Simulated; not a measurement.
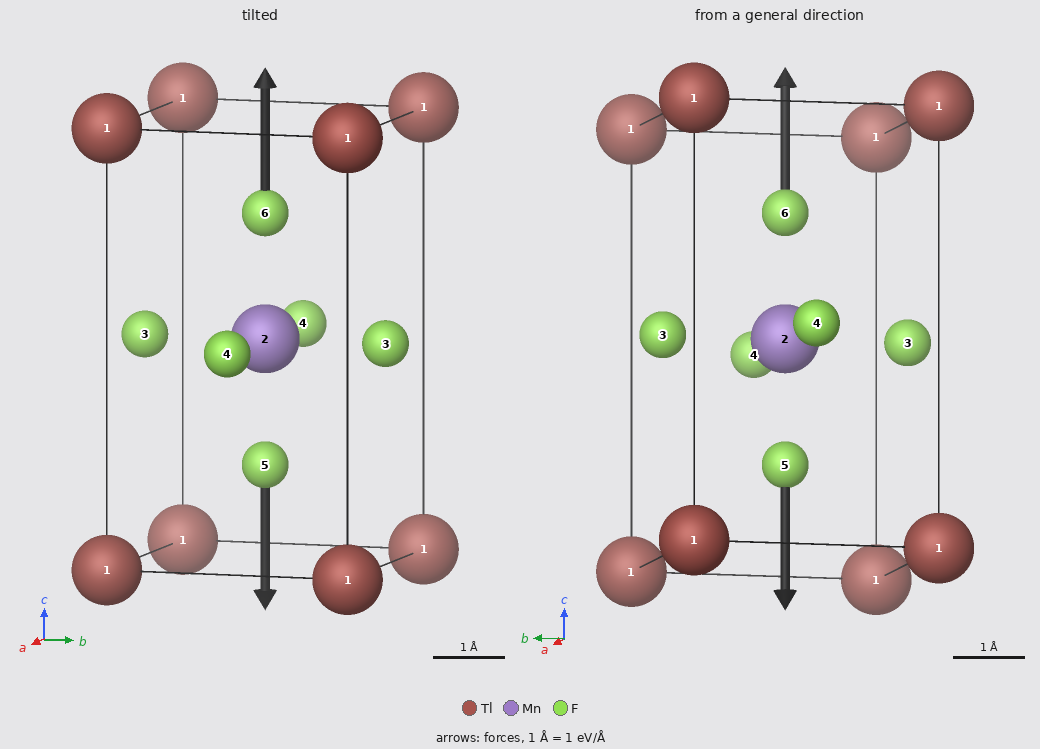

Shown here is a spheres-only view of the crystal, taken slightly off an axis and from a general direction. The simulation cell is drawn as a box. The arrows are the computed forces on the atoms.

System: MnTlF₄. Setup: unnamed code, DFT, PAW plane waves, PBEsol+U, spin-orbit; wavefunction cutoff 420 eV, a 5×5×3 mesh of k-points, Fermi-Dirac smearing of 0.1 eV, U_eff = 2.97 eV on Mn d, spinor wavefunctions.

Has this structure been optimised to equilibrium?

Answer. No. The atoms still feel forces of up to about 1.8 eV/Å, far above a usual threshold of 0.01 to 0.03 eV/Å.

Which atom has the biggest force on it?

Answer. F5 and F6, about 1.8 eV/Å.

Where the cell comes from: a generated cell, made by putting these elements into a known structure type (the compound may or may not exist in this form). No relaxation was applied. It was the input of a calculation with the program.

Run time: the run behind this (6 atoms in its input) took 74 s on 2 threads (processor not recorded). The program was a development build.
